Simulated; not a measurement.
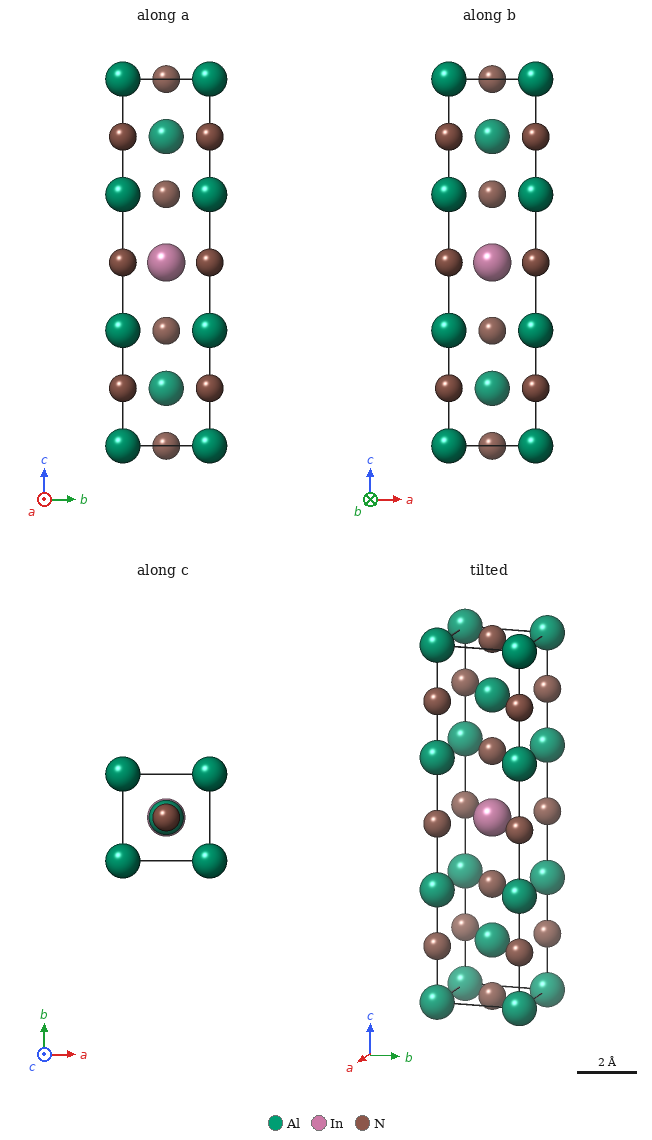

Crystal structure, spheres-only style, seen along the a axis, along the b axis, along the c axis and slightly off an axis. Lines trace the edges of the conventional unit cell.

Lattice parameters: a = 2.987 Å, b = 2.987 Å, c = 12.617 Å, α = 90.00°, β = 90.00°, γ = 90.00°.

**Convert the drawing into a table of Wyckoff sites, with free fractional coordinates to two decimals.**

Space group P4/mmm (No. 123).
```tsv
atom	site	x	y	z
Al	2g	0.00	0.00	0.69
Al	2h	0.50	0.50	0.84
Al	1a	0.00	0.00	0.00
In	1d	0.50	0.50	0.50
N	2g	0.00	0.00	0.84
N	1c	0.50	0.50	0.00
N	2h	0.50	0.50	0.31
N	1b	0.00	0.00	0.50
```

The structure was taken from a structure type filled with these elements by a generator (whether the compound takes this form wasn't checked). The final geometry of a relaxation with DFT PBE, scalar-relativistic, plane waves, PAW is shown.

A run of the PBE cell relaxation behind this (12 atoms in its input) took 37 s of wall time on one thread of Arm Neoverse V1, with a peak memory of 0.46 GiB. The host was shared, and the program was a development build.
